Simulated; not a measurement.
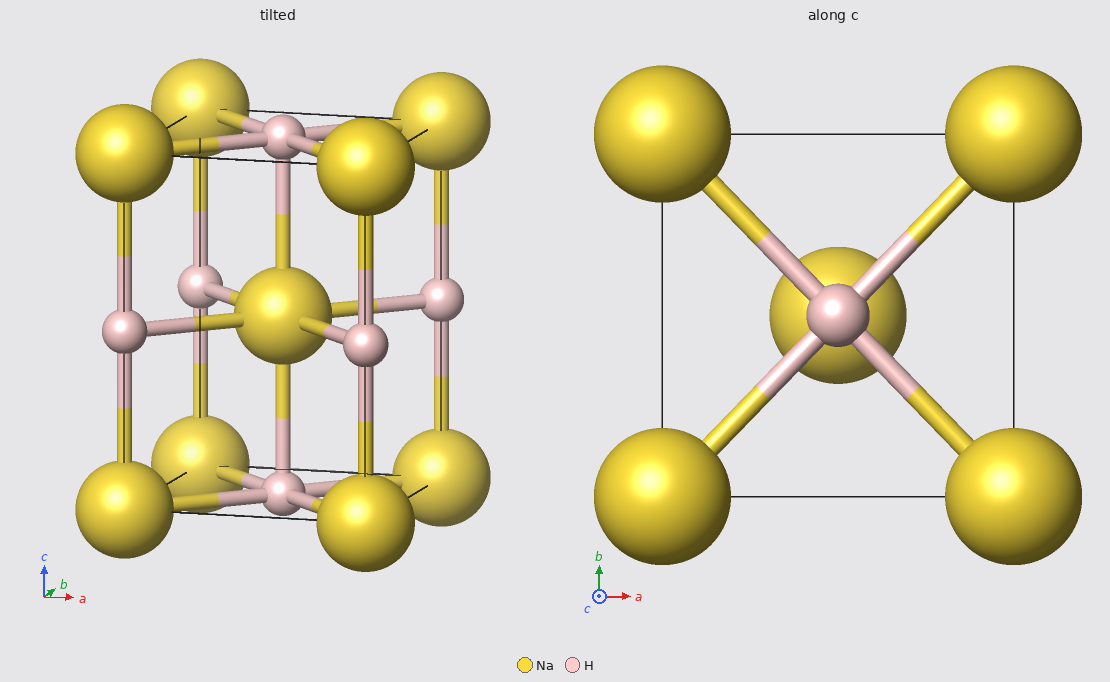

A ball-and-stick rendering, viewed slightly off an axis and along the c axis. The frame is the conventional unit cell; atoms at its boundary are shown with their periodic copies.

NaH, space group Immm (No. 71), a = 3.337 Å, b = 3.444 Å, c = 4.795 Å, α = 90.00°, β = 90.00°, γ = 90.00°. The starting point was a structure type filled with these elements by a generator (whether the compound takes this form wasn't checked). The cell was then strained or its atoms displaced on purpose. It was run through an electronic-structure code as a DFT input.

This one geometry was computed with an electronic-structure code (DFT, plane waves, PAW) at three levels of theory: r2SCAN, PBE and HSE06. It was relaxed with r2SCAN and then strained.

> How does the band gap change with the level of theory?

PBE: a gap of 3.71 eV, indirect; r2SCAN: a gap of 4.31 eV, indirect; HSE06: a gap of 4.75 eV, indirect.

> Collect the results in a table.

| level | cutoff (eV) | k-mesh of the run's cell | gap (eV) | pressure (GPa) |
| --- | --- | --- | --- | --- |
| r2SCAN | 500 | 10×10×10 | 4.31 | 0.0 |
| PBE | 420 | 10×10×10 | 3.71 | 0.6 |
| HSE06 | 420 | 6×6×6 | 4.75 | 0.2 |

Gaps are taken on the k-mesh, the band path or extra points of each run.

Wall times with 2 atoms in the input: PBE single point, 1.1 s; r2SCAN single point, 2.6 s; HSE06 single point, 15 s. They ran on 4 threads (processor not recorded). This isn't a like-for-like benchmark. The program was a development build.
